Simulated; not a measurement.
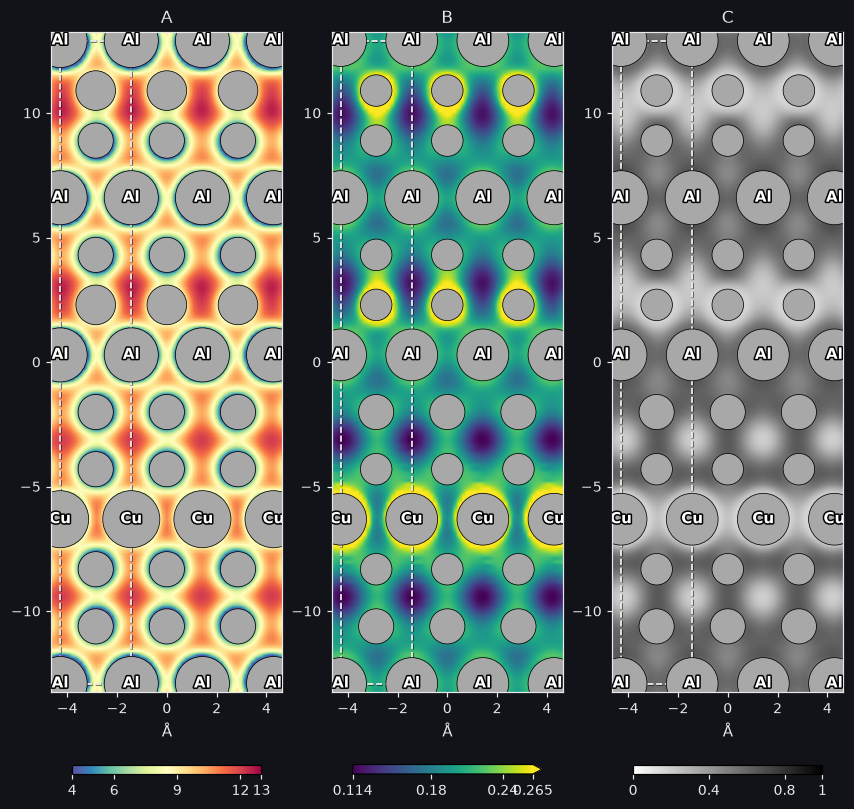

Al3Cu: 3 fields on the (010) plane of the conventional cell, with unlabelled colour scales. Grey discs cover the atomic cores.

Space group R-3m; a structure generated by program, which may or may not match a known phase; computed without spin polarisation.

All numbers below come from DFT PBE, scalar-relativistic, plane waves, PAW.

Question: Which field does each panel show? The fields are: electron localisation function, electrostatic potential energy of an electron and valence pseudo-density.

Answer: Panel A: electrostatic potential energy of an electron (low next to the atoms, rising into the space between them). Panel B: valence pseudo-density. Panel C: electron localisation function. From the grid: Cu–Cu (2.86 Å): ρ is about 0.19 e/Å³ halfway; the ELF is about 0.25 at the midpoint; no localised pair shows between them.

Time and hardware: the PBE cell relaxation behind this (4 atoms in its input) took 96 s (wall time) on one thread of Intel Xeon Platinum 8488C (Sapphire Rapids), with a peak memory of 0.86 GiB. The host was shared, so the time is rough. The program was a development build.
